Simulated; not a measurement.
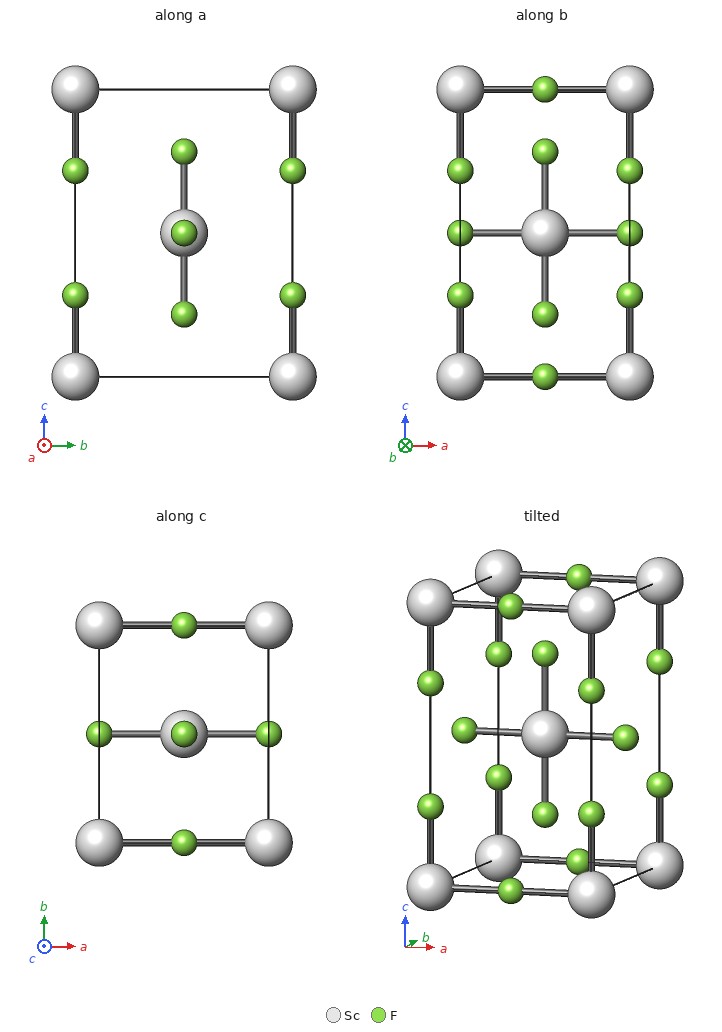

A ball-and-stick rendering, viewed along the a axis, along the b axis, along the c axis and slightly off an axis. One conventional unit cell is framed, with atoms on its boundary repeated.

Lattice parameters: a = 3.9818 Å, b = 5.1088 Å, c = 6.7496 Å, α = 90.000°, β = 90.000°, γ = 90.000°.

Question: Convert the drawing into a CIF in P1 with every atom of the cell, with free fractional coordinates to two decimals.

Answer:
```cif
data_structure
_symmetry_space_group_name_H-M 'P 1'
_symmetry_Int_Tables_number 1
_cell_length_a 3.9818
_cell_length_b 5.1088
_cell_length_c 6.7496
_cell_angle_alpha 90.000
_cell_angle_beta 90.000
_cell_angle_gamma 90.000
_cell_volume 137.30
loop_
_atom_site_label
_atom_site_type_symbol
_atom_site_fract_x
_atom_site_fract_y
_atom_site_fract_z
_atom_site_occupancy
Sc1 Sc 0.00 0.00 0.00 1
F1 F 0.50 0.00 0.00 1
F2 F 0.50 0.50 0.22 1
F3 F 0.50 0.50 0.78 1
Sc2 Sc 0.50 0.50 0.50 1
F4 F 0.00 0.50 0.50 1
F5 F 0.00 0.00 0.72 1
F6 F 0.00 0.00 0.28 1
```

Provenance: a random cell made by a generator, so it need not be a real form of the compound. The final geometry of a relaxation with DFT PBE, scalar-relativistic, plane waves, PAW is shown.

Timing: the PBE cell relaxation behind this (4 atoms in its input) took 21 s of wall time on one thread of AMD EPYC 7R43 (Zen 3), with a peak memory of 0.48 GiB. The command was `dft run input.yaml --threads 1 --pin off --max-ram 2560MiB --backend cpu --events-out ev --progress --plain --runs-dir out`. The host was shared, and the program was a development build.
